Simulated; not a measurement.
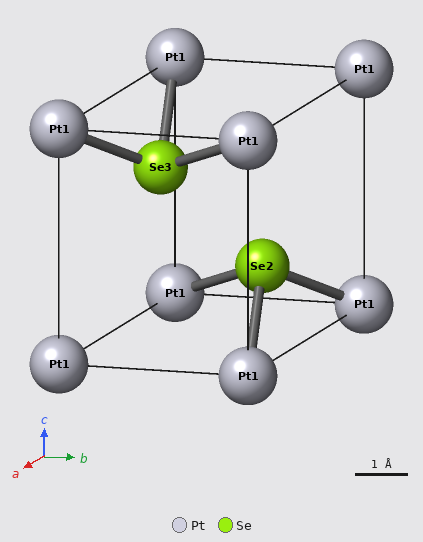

**Figure 1.** The structure (ball-and-stick view of the cell of the calculation, seen at an oblique angle; atoms are numbered from 1 in the order of the input). An atom can appear more than once, as a periodic image. Near neighbours in the periodic cell (some may lie outside the picture): Pt has 6 Se at 2.51 Å; Se has 3 Pt at 2.51 Å.

# Single-point calculation of PtSe2

- system: PtSe2 (P-3m1, 3 atoms in the cell)
- method: DFT, PBE, plane waves, PAW, no spin polarisation

The structure was built on a prototype by a generator. The geometry comes from this level: r2scan-rvv10 (a point of a series of strains). It belongs to a series of runs on one base structure; here: uniaxial_z strain -1.0%. Figures and captions count atoms from 1; the log counts them from 0 in places.

What the program printed
```
scf.n_extra_bands = 4 over 25 filled bands (N_el = 50.0): the run solves 29 bands
Engine: dft, x86_64-unknown-linux-gnu
Pseudopotentials: kind: paw
Pseudopotential: Pt, paw, valence charge 18, recommended cutoff 420 eV (normal), Pt.paw
Pseudopotential: Se, paw, valence charge 16, recommended cutoff 420 eV (normal), Se.paw
Functional definition: PBE
  parameter kappa = 0.804
  parameter beta = 0.06672455060314922
  exchange = pbe_x(kappa = kappa, mu = beta*pi^2/3)
  correlation = pbe_c(beta = beta)
Crystal: 3 atoms, lattice volume = 62.903 Å³
Basis set: ecut = 420 eV, 1241 PW (Γ), exchange–correlation on 50×50×72 points (8 copies of the dense FFT grid, shifted against one another)
Bands: 29, of which v1, the nominal top of the filled ones, is band 25 counted from 1 (24 counted from 0)
Symmetry: 12 space group operations
Space group: P-3m1 (ITA 164), of the structure as read, at distance tolerance 4.0e-5 Å
k-points: 100 of 864
Non-local potential: Pt, projectors of the file, l = 0: 3, l = 1: 2, l = 2: 2, l = 3: 1
Non-local potential: Se, projectors of the file, l = 0: 2, l = 1: 2, l = 2: 3, l = 3: 1
PAW form: soft (Blöchl's): semilocal exchange-correlation on the pseudo side does not see the compensation charge
PAW one-centre angular grid: Pt, 590 points (default); XC on 64 Gauss nodes
PAW one-centre angular grid: Se, 590 points (default); XC on 64 Gauss nodes
Initial density: superposition of atomic densities (neutral atoms: chi_scale 0, normalization atom), corrected by the library's trained network
Initial wavefunctions: pseudopotential atomic-orbital guess
Functional: x = pbe(κ = 0.804, μ = 0.2195149727645171), c = pbe(β = 0.06672455060314922)
SCF iter   1: F=—  HF=-23462.305688 eV  |F-HF|=—  |Δ(HF+E_count)|=         —  Δρ=3.20e-3  dr2=5.42e-3  ethr=1.77e-3  ⟨swp⟩=6.0  Hψ=11016  notcnv=0
preconditioner: auto → LDOS  [metal: Δε(μ)=0.033 eV  Ē_g=9.164 eV  σ=0.020 eV  W_gap=0.38  n_scr=22 (ndim 8)  ℏωp=22.0 eV  f_vac=0.046  D(μ)=0.62/eV (n_scr^D=2)  β→1.0]
SCF iter   2: F=—  HF=-23462.307897 eV  |F-HF|=—  |Δ(HF+E_count)|=   2.21e-3  Δρ=1.87e-3  dr2=3.43e-3  ethr=1.08e-5  ⟨swp⟩=2.0  Hψ=5197  notcnv=0
SCF iter   3: F=—  HF=-23462.307254 eV  |F-HF|=—  |Δ(HF+E_count)|=   6.43e-4  Δρ=3.30e-4  dr2=6.49e-5  ethr=6.87e-6  ⟨swp⟩=2.0  Hψ=4164  notcnv=0
SCF iter   4: F=—  HF=-23462.307219 eV  |F-HF|=—  |Δ(HF+E_count)|=   3.48e-5  Δρ=4.25e-5  dr2=7.05e-7  ethr=1.30e-7  ⟨swp⟩=2.0  Hψ=5290  notcnv=0
iter 5 did not close the SCF: its close was put off for the readings that it lacked (scf_convergence_deferred on its scf_iter line)
SCF iter   5: F=-23462.307219 eV  HF=-23462.307220 eV  |F-HF|=5.14e-8  |Δ(HF+E_count)|=   7.81e-7  Δρ=9.03e-6  dr2=9.83e-8  ethr=1.41e-9  ⟨swp⟩=2.0  Hψ=5303  notcnv=0
SCF iter   6: F=-23462.307220 eV  HF=-23462.307220 eV  |F-HF|=1.93e-10  |Δ(HF+E_count)|=   1.13e-9  Δρ=3.71e-6  dr2=9.22e-9  ethr=1.97e-10  ⟨swp⟩=5.9  Hψ=18885  notcnv=0
SCF 1 converged in 6 iterations: F = -23462.307220 eV  dr2 = 9.22e-9
  greatest PAW one-centre occupation: 1.000 electrons in one spin orbital (limit 2), on the Pt atom at site 0 (counted from 0), in its partial waves of l = 0
```

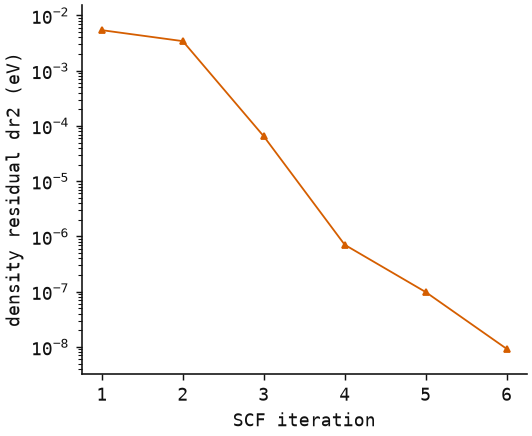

**Figure 2.** Convergence of the self-consistent field: density residual dr2 against the SCF iteration. The residual falls at every step.

```
NSCF: frozen V_eff on 8 k-points
SCF converged after 6 iterations
Free energy (F): -23462.307220 eV
Harris-Foulkes:  -23462.307220 eV  (|F-HF|=1.93e-10)
Internal energy: -23462.306317 eV  (E = F + TS)
E sigma→0 (E₀):  -23462.306768 eV
Entropy (-TS):   -0.000902 eV (-0.301 meV/atom)
Fermi energy:    12.703668 eV
--- Per-component energies (eV) ---
  E_band       = -986.175820
  E_kinetic    = 874.623171
  E_local      = -6962.674784  (includes V_loc(G=0)·N_el)
  E_nonlocal   = -990.531249
  E_hartree    = 3222.760950
  E_xc         = -470.617063
  E_vxc        = -499.817395  (∫ρ·V_xc dr)
  E_paw        = -13277.883342  (= ΣΔE_a)
  E_vpaw       = 146.702556  (= ΣTr[D̂ρ^β])
  E_aug_tail   = -0.000938  (compensation charges beyond the density's cutoff)
  E_ewald      = -5857.983061
  E_smearing   = -0.000902  (= −TS)
  E_closure    = 0.000000  (closes the sum)
  Σ components = -23462.307220   (vs F -23462.307220, Δ=0.00e0)
--- Forces (eV/Å), atoms counted from 1 ---
  atom   1  Pt     0.00000000     0.00000000     0.00000000
  atom   2  Se     0.00000000    -0.00000000     0.17745938
  atom   3  Se     0.00000000     0.00000000    -0.17745938
  max |Σ_I F_I| component: 0.00e0 eV/Å
--- Stress (GPa, compression-positive) ---
        4.679566      -0.000000       0.000000
        0.000000       4.679566      -0.000000
       -0.000000      -0.000000       2.850276
  P = ⅓ Tr σ = 4.0698 GPa (40.698 kbar)
--- Band table (eV; the first three rows and the last of 100) ---
  k-point 0: bands = ["-86.8094", "-41.0451", "-41.0451", "-40.9791", "-35.8225", "-35.8225", "-35.8205", "-35.8205", "-35.8058", "-35.8058", "-35.8018", "-35.8018", "-35.7966", "-35.7962", "-2.7951", "-0.2572", "5.6543", "6.4129", "6.4129", "8.7493", "8.7493", "10.0664", "11.6529", "11.6529", "12.9243", "14.1536", "14.1536", "16.4632", "16.7172"]
  k-point 1: bands = ["-86.8094", "-41.0451", "-41.0451", "-40.9791", "-35.8225", "-35.8225", "-35.8206", "-35.8206", "-35.8056", "-35.8056", "-35.8020", "-35.8020", "-35.7966", "-35.7962", "-2.7043", "-0.4669", "5.9838", "6.4233", "6.4233", "8.7434", "8.7434", "10.0474", "11.5503", "11.5503", "12.3242", "14.3304", "14.3304", "16.6444", "17.3269"]
  k-point 2: bands = ["-86.8094", "-41.0451", "-41.0451", "-40.9791", "-35.8224", "-35.8224", "-35.8206", "-35.8206", "-35.8051", "-35.8051", "-35.8025", "-35.8025", "-35.7966", "-35.7962", "-2.4702", "-0.9143", "6.4444", "6.4444", "6.7337", "8.7323", "8.7323", "9.9415", "11.3157", "11.3680", "11.3680", "14.6810", "14.6810", "17.1239", "18.3386"]
  k-point 99: bands = ["-86.8092", "-41.0521", "-41.0521", "-40.9783", "-35.8219", "-35.8216", "-35.8216", "-35.8205", "-35.8048", "-35.8036", "-35.8036", "-35.8034", "-35.7960", "-35.7960", "-0.8719", "-0.8719", "6.4233", "6.4233", "6.4926", "8.2105", "8.2105", "8.6387", "9.0856", "10.2380", "10.2380", "14.4965", "14.4965", "19.0155", "19.7342"]
```

File bands.tsv
```
# k_distance	band_0	band_1	band_2	band_3	band_4	band_5	band_6	band_7	band_8	band_9	band_10	band_11	band_12	band_13	band_14	band_15	band_16	band_17	band_18	band_19	band_20	band_21	band_22	band_23	band_24	band_25	band_26	band_27	band_28
# fermi_ev = 12.703668
# lock_threshold_ev = 1e-6
# [0, 0, 0] at k_distance = 0.000000
# [0.5, 0, 0] at k_distance = 0.972899
# [0.3333333333, 0.3333333333, 0] at k_distance = 1.534602
# [0, 0, 0.5] at k_distance = 2.808824
# [0.5, 0, 0.5] at k_distance = 3.781723
# [0.3333333333, 0.3333333333, 0.5] at k_distance = 4.343426
# [0, 0.25, 0.3333333333] at k_distance = 5.113050
# [0, 0.285156, 0.291667] at k_distance = 5.197847
# levels_relative_to = fermi_ev
# free_energy_ev = -23462.307220
# largest_residual_norms_ev = 2.514e-3 1.124e-3 1.561e-3 1.079e-3 4.355e-4 5.533e-4 3.395e-4 6.071e-4 3.977e-4 6.012e-4 4.768e-4 5.295e-4 4.107e-4 4.201e-4 4.002e-4 4.788e-4 7.571e-4 9.329e-4 1.013e-3 7.592e-4 9.501e-4 6.424e-4 1.158e-3 1.352e-3 1.220e-3 1.687e-3 1.654e-3 8.307e-4 1.474e-3
0.000000	-99.513103	-53.748728	-53.748728	-53.682743	-48.526158	-48.526158	-48.524216	-48.524216	-48.509427	-48.509427	-48.505468	-48.505468	-48.500253	-48.499867	-15.498783	-12.960850	-7.049410	-6.290727	-6.290727	-3.954395	-3.954395	-2.637261	-1.050797	-1.050797	0.220646	1.449919	1.449919	3.759567	4.013522
0.972899	-99.512898	-53.758512	-53.751484	-53.682053	-48.526261	-48.525150	-48.524514	-48.524451	-48.509010	-48.507841	-48.506480	-48.506402	-48.499830	-48.499773	-13.732610	-13.694794	-7.211964	-5.714967	-5.242364	-4.281361	-3.634374	-3.424424	-3.359987	-3.355679	-2.974613	0.647049	2.158294	4.648130	5.689555
1.534602	-99.512880	-53.755786	-53.755786	-53.681986	-48.525903	-48.525258	-48.525258	-48.523851	-48.509947	-48.507115	-48.507115	-48.505602	-48.499777	-48.499777	-13.594691	-13.594691	-6.733928	-6.014096	-6.014096	-4.690483	-4.690483	-3.687733	-2.793400	-1.820933	-1.820933	-0.017592	-0.017592	3.946009	7.683333
2.808824	-99.513104	-53.748735	-53.748735	-53.682763	-48.526017	-48.526017	-48.524294	-48.524294	-48.508491	-48.508491	-48.506470	-48.506470	-48.500270	-48.499850	-15.001583	-13.887168	-6.248623	-6.248623	-5.489769	-3.976520	-3.976520	-2.937057	-1.822484	-1.418534	-1.418534	2.156937	2.156937	4.745258	6.113925
3.781723	-99.512902	-53.758530	-53.751478	-53.682081	-48.526041	-48.525475	-48.524690	-48.524237	-48.508476	-48.507729	-48.507184	-48.506479	-48.499719	-48.499679	-13.872543	-13.464611	-7.486006	-5.881401	-5.675929	-4.922569	-3.522935	-3.433418	-3.163661	-2.760988	-1.515552	0.990146	1.461673	4.269630	4.752096
4.343426	-99.512882	-53.755794	-53.755794	-53.682009	-48.525537	-48.525242	-48.525242	-48.524187	-48.508488	-48.507287	-48.507287	-48.507103	-48.499618	-48.499618	-13.575610	-13.575610	-6.280395	-6.280395	-6.211073	-4.493209	-4.493209	-4.064927	-3.618060	-2.465648	-2.465648	1.792810	1.792810	6.311812	7.030533
5.113050	-99.513001	-53.753620	-53.750096	-53.682412	-48.525794	-48.525361	-48.525185	-48.524268	-48.508606	-48.507836	-48.507407	-48.505925	-48.499993	-48.499809	-14.602822	-13.539845	-6.695136	-5.997551	-5.709800	-4.875413	-4.170038	-3.399994	-1.574349	-1.325822	-0.573356	0.020623	0.918107	4.008423	5.843954
5.197847	-99.512980	-53.754696	-53.750399	-53.682335	-48.525730	-48.525493	-48.525102	-48.524259	-48.508590	-48.508092	-48.507204	-48.505864	-48.499945	-48.499802	-14.520602	-13.444198	-6.756948	-5.951313	-5.888232	-4.874827	-4.132579	-3.463495	-1.766712	-1.560566	-0.468182	-0.202045	0.985890	3.909048	5.620507
```

File rho_z.tsv
```
# z_ang	rho[e/angstrom^3]
# format = dft-planar-average/11
# lattice	3.728650369	0.000000000	0.000000000
# lattice	-1.864325184	3.229105941	0.000000000
# lattice	0.000000000	0.000000000	5.224385010
# sites	3
# site	78	0.000000000	0.000000000	0.000000000
# site	34	0.000000000	2.152737294	1.297949309
# site	34	1.864325184	1.076368647	3.926435701
0.000000	1.398215e0
0.145122	1.330813e0
0.290244	1.160001e0
0.435365	9.454444e-1
0.580487	7.526966e-1
0.725609	6.614862e-1
0.870731	7.564188e-1
1.015853	1.077824e0
1.160974	1.494046e0
1.306096	1.664096e0
1.451218	1.393713e0
1.596340	9.113511e-1
1.741462	5.272620e-1
1.886583	3.145869e-1
2.031705	2.096786e-1
2.176827	1.531456e-1
2.321949	1.168435e-1
2.467071	9.516165e-2
2.612193	8.828534e-2
2.757314	9.516165e-2
2.902436	1.168435e-1
3.047558	1.531456e-1
3.192680	2.096786e-1
3.337802	3.145869e-1
3.482923	5.272620e-1
3.628045	9.113511e-1
3.773167	1.393713e0
3.918289	1.664096e0
4.063411	1.494046e0
4.208532	1.077824e0
4.353654	7.564188e-1
4.498776	6.614862e-1
4.643898	7.526966e-1
4.789020	9.454444e-1
4.934141	1.160001e0
5.079263	1.330813e0
```

File v_z.tsv
```
# z_ang	v_es[eV]	v_tot[eV]
# format = dft-planar-average/11
# xc	pbe
# density_cutoff_ev	1680
# datasets	Pt=:simpson_from_first_knot:soft	Se=:simpson_from_first_knot:soft
# lattice	3.728650369	0.000000000	0.000000000
# lattice	-1.864325184	3.229105941	0.000000000
# lattice	0.000000000	0.000000000	5.224385010
# sites	3
# site	78	0.000000000	0.000000000	0.000000000
# site	34	0.000000000	2.152737294	1.297949309
# site	34	1.864325184	1.076368647	3.926435701
0.000000	-8.004736e-1	-1.441050e1
0.145122	-4.702427e-1	-1.400660e1
0.290244	4.103562e-1	-1.291167e1
0.435365	1.524180e0	-1.147924e1
0.580487	2.896008e0	-9.727074e0
0.725609	4.650458e0	-7.617919e0
0.870731	6.367955e0	-5.654644e0
1.015853	7.532153e0	-4.322949e0
1.160974	8.206497e0	-3.467891e0
1.306096	8.674413e0	-2.711749e0
1.451218	9.057359e0	-1.876266e0
1.596340	9.462171e0	-8.637398e-1
1.741462	9.992099e0	3.587397e-1
1.886583	1.081872e1	1.874228e0
2.031705	1.209745e1	3.801544e0
2.176827	1.362486e1	5.934296e0
2.321949	1.479386e1	7.604505e0
2.467071	1.536625e1	8.489599e0
2.612193	1.553636e1	8.760970e0
2.757314	1.536625e1	8.489599e0
2.902436	1.479386e1	7.604505e0
3.047558	1.362486e1	5.934296e0
3.192680	1.209745e1	3.801544e0
3.337802	1.081872e1	1.874228e0
3.482923	9.992099e0	3.587397e-1
3.628045	9.462171e0	-8.637398e-1
3.773167	9.057359e0	-1.876266e0
3.918289	8.674413e0	-2.711749e0
4.063411	8.206497e0	-3.467891e0
4.208532	7.532153e0	-4.322949e0
4.353654	6.367955e0	-5.654644e0
4.498776	4.650458e0	-7.617919e0
4.643898	2.896008e0	-9.727074e0
4.789020	1.524180e0	-1.147924e1
4.934141	4.103562e-1	-1.291167e1
5.079263	-4.702427e-1	-1.400660e1
```

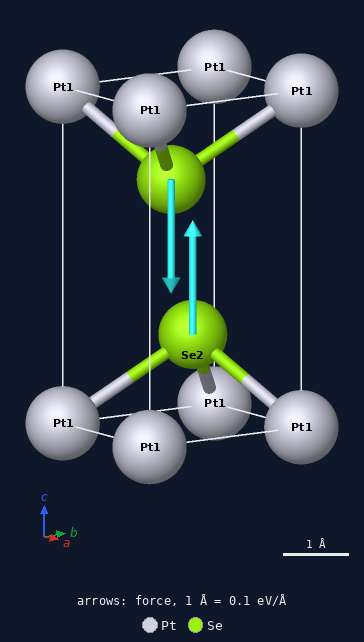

**Figure 3.** Forces on the atoms as teal arrows (ball-and-stick view of the cell of the calculation, seen slightly off an axis; atoms are numbered from 1 in the order of the input). The largest act on Se2, Se3 (0.18 eV/Å). The geometry is not a stationary point of this energy.

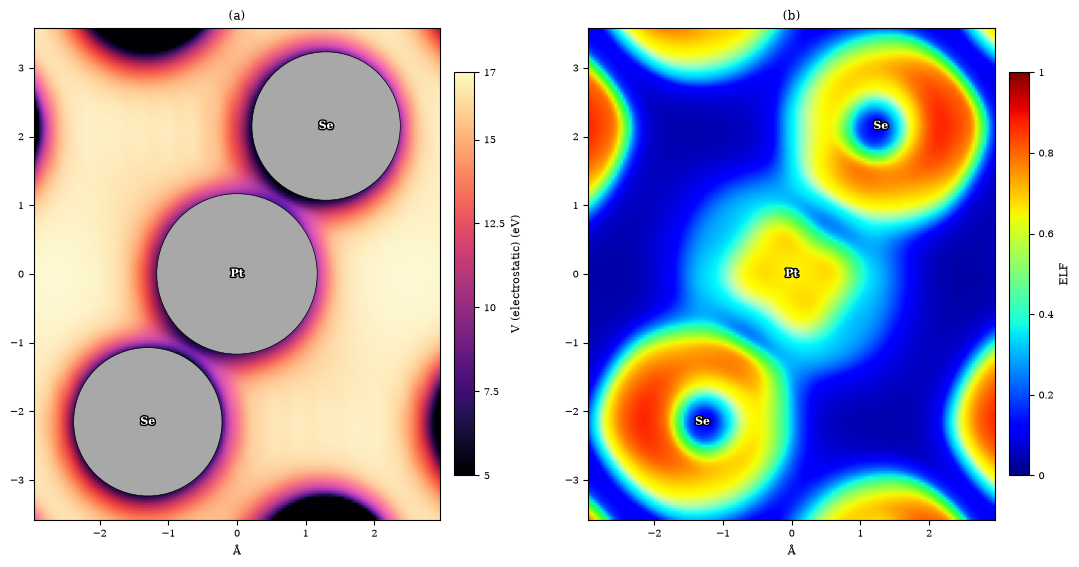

**Figure 4.** (a) electrostatic potential (local pseudopotential plus Hartree) felt by an electron; (b) ELF on the (110) plane of the conventional cell. Grey discs, where drawn, cover atomic cores. Pt–Se (2.51 Å): the ELF is about 0.50 at the midpoint. The strong features right at Pt lie inside the PAW spheres (semicore, d or f shells) and say nothing about bonding. Outside the cores the potential energy rises away from the atoms and is highest about 2.5 Å from the nearest atoms; outside the discs it spans about 11 eV, and its zero is arbitrary. The plotted fields are those of the smooth pseudo-waves, so they aren't physical inside the PAW spheres.

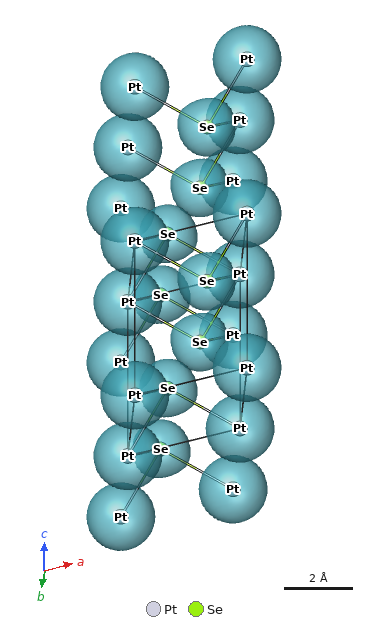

**Figure 5.** Isosurface of the valence pseudo-density at 0.8 e/Å³ (cyan), seen at an oblique angle. Sticks mark near contacts. The outline is the cell set on symmetry axes. At this value the density breaks into separate islands; it holds about 75 % of the electrons treated as valence (semicore included). It is pinched off along the Pt–Se (2.51 Å) contacts. On the grid the lowest density along these lines, outside the cores, is 0.58 e/Å³ (Pt–Se, 2.51 Å).

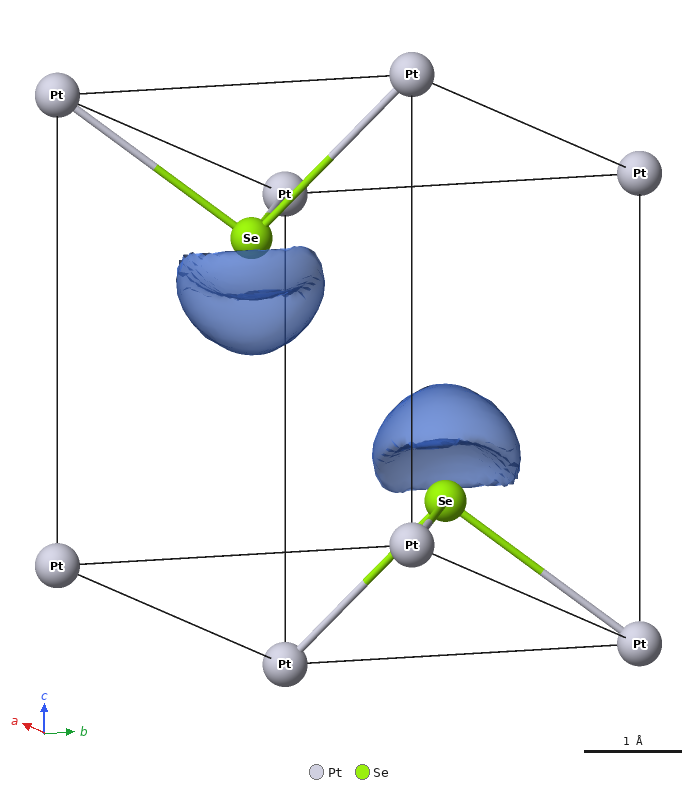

**Figure 6.** Isosurface of the ELF at 0.8 (blue), seen at an oblique angle. Core shells and regions of very low density are left out. Sticks mark near contacts. The outline is the cell set on symmetry axes. Profiles from the grid: Pt–Se (2.51 Å): the ELF is about 0.50 at the midpoint.

This output came from the following input.

Input
```yaml
crystal:
  lattice:
    - [3.7286503688, 0.0, 0.0]
    - [-1.8643251844, 3.2291059412, 0.0]
    - [0.0, 0.0, 5.2243850103]
  atoms:
    - { symbol: Pt, position: [0.0, 0.0, 0.0] }
    - { symbol: Se, position: [0.3333333333, 0.6666666667, 0.2484405929] }
    - { symbol: Se, position: [0.6666666667, 0.3333333333, 0.7515594071] }
kpoints:
  mp_grid: { grid: [12, 12, 6] }
  band_path:
    path:
      - [0.0, 0.0, 0.0]
      - [0.5, 0.0, 0.0]
      - [0.3333333333, 0.3333333333, 0.0]
      - [0.0, 0.0, 0.5]
      - [0.5, 0.0, 0.5]
      - [0.3333333333, 0.3333333333, 0.5]
      - [0.0, 0.25, 0.3333333333]
      - [0.0, 0.285156, 0.291667]
    npoints: 1
hamiltonian:
  xc: pbe
scf:
  occupations: { method: fermi_dirac, width: 0.02 }
  n_extra_bands: 4
output:
  forces: true
  stress: true
  eigenvalues: true
  write_density: true
  write_potential: true
  elf: true
  volumetric_format: npy
```

Command:
```bash
dft run input.yaml --threads 2 --pin off --max-ram 29491MiB --backend cpu --events-out ev --progress --plain --runs-dir out
```

Results in brief

| quantity | value |
| --- | --- |
| outcome | converged |
| space group (tolerance 0.01 Å) | P-3m1 (164) |
| electrons treated | 50 |
| free energy | −23462.3072 eV |
| Fermi energy | 12.704 eV |
| band gap | none (metallic) |
| pressure | 4.07 GPa |
| largest force (length of the vector) | 0.177 eV/Å |
| hardware | 2 threads of AMD EPYC (Zen 3), 1656 GiB of memory available, shared host |
| wall time | 3.5 s (CPU time 6.8 s) |
| peak memory | 0.58 GiB |

Notes

Spin–orbit coupling is left out, which matters for Pt.
